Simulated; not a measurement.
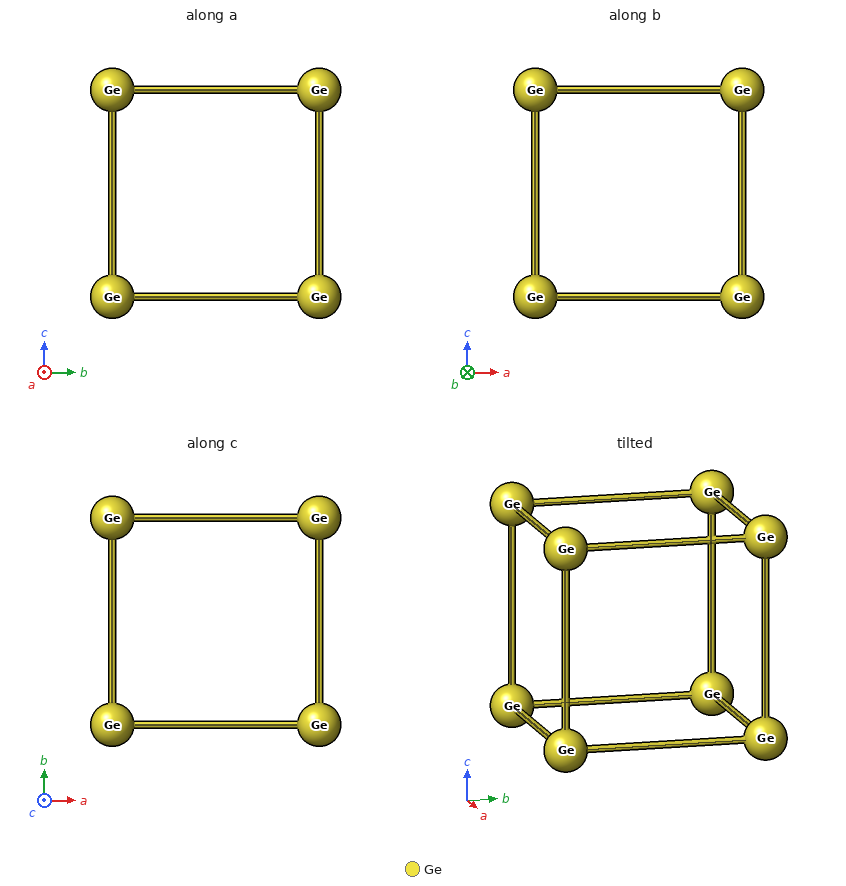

Crystal structure, ball-and-stick style, seen along the a axis, along the b axis, along the c axis and slightly off an axis. Atoms at the boundary of the conventional unit cell (the box) are drawn once for each face, edge or corner they touch.

Lattice parameters: a = 2.766 Å, b = 2.766 Å, c = 2.766 Å, α = 90.00°, β = 90.00°, γ = 90.00°. Put a along x and b in the xy plane.

**Express the structure as a POSCAR file.**

```
Ge
1.0
     2.766    0.000    0.000
     0.000    2.766    0.000
     0.000    0.000    2.766
Ge
1
Direct
  0.0000 0.0000 0.0000
```

The cell started as a structure type filled with this element by a generator (whether the element takes this form wasn't checked). Earlier steps of the study may have refined or changed the cell and positions. A calculation with the program used it as input.

The revPBE equation of state behind this took 0.78 s of wall time on 2 threads (processor not recorded). The program was a development build.
